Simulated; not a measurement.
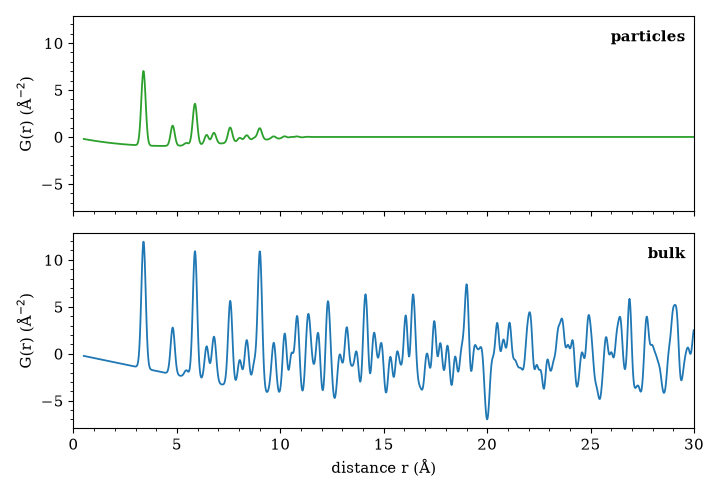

Computed X-ray G(r), with each pair weighted by the product of the atomic numbers (X-ray weights at Q = 0) and a uniform peak width σ = 0.10 Å, for spherical particles of Hg with the bulk structure: the bulk G(r) is multiplied by the envelope of a sphere of diameter D, 1 − 3r/2D + r³/2D³, with no surface relaxation. The number density is 0.0364 atoms per Å³. It is based on the input geometry of an electronic-structure calculation (not necessarily at equilibrium); the starting structure was generated, so it need not be a known form of this composition.

How large are the particles?

Answer. About 12 Å (1.2 nm): the signal is half of the bulk amplitude at r ≈ 4.2 Å and vanishes at r = D, fading from view somewhat earlier.

Roughly how many atoms does one particle hold?

Answer. About 33 (number density 0.0364 Å⁻³ times πD³/6).

Run time: the calculation behind this (4 atoms in its input) took 40 s (wall time) on one thread of Intel Xeon Platinum 8259CL (Skylake/Cascade Lake). The host was shared, and the program was a development build.
